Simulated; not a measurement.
Input of the run:

```
crystal:
  lattice:
    - [0.1853476796, 3.3288072514, 3.3288072514]
    - [3.3288072514, 0.1853476796, 3.3288072514]
    - [3.3288072514, 3.3288072514, 0.1853476796]
  atoms:
    - { symbol: Ca, position: [0.0056762805, 0.0056762805, 0.0056762805] }
    - { symbol: Se, position: [0.2443237195, 0.2443237195, 0.2443237195] }
kpoints:
  mp_grid: { grid: [6, 6, 6] }
  band_path:
    path:
      - [0.0, 0.0, 0.0]
      - [-0.5, -0.5, 0.0]
      - [-0.375, -0.375, 0.25]
      - [-0.375, 0.0, 0.375]
      - [0.0, 0.0, 0.5]
      - [-0.5, -0.25, 0.25]
      - [-0.2625, 0.0, 0.2625]
    npoints: 1
hamiltonian:
  xc: r2scan
scf:
  occupations: { method: fixed }
  n_extra_bands: 4
output:
  forces: true
  stress: true
  eigenvalues: true
```

Command:
```bash
dft run input.yaml --threads 4 --pin off --max-ram 3686MiB --backend cpu --events-out ev --progress --plain --runs-dir out
```

Predict the main features of the density of states.

There is a gap; over the k points computed it is 3.59 eV (indirect; the smallest direct gap is 3.73 eV). The upper group of valence states starts about 1.6 eV under the valence-band top, with a gap beneath it; it holds about 6 electrons a cell. Within the window shown, the tallest peak of the filled states lies 0.3 eV under the valence-band top, at about 6 states per eV and cell.

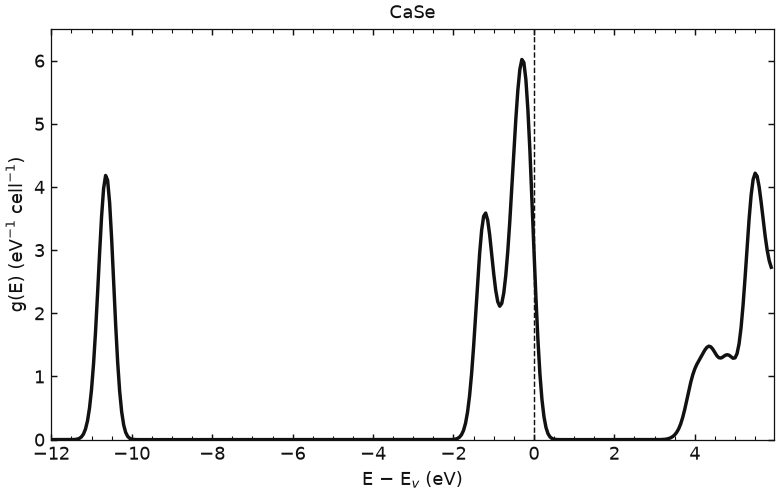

Density of states. Energies are counted from the top of the valence band. The curve is built from the levels of the k mesh with Gaussians 0.4 eV wide, which also blur the band edges.

Timing: the r2SCAN single point behind this (2 atoms in its input) needed 1.8 s (wall time) on 4 threads (processor not recorded). The program was a development build.
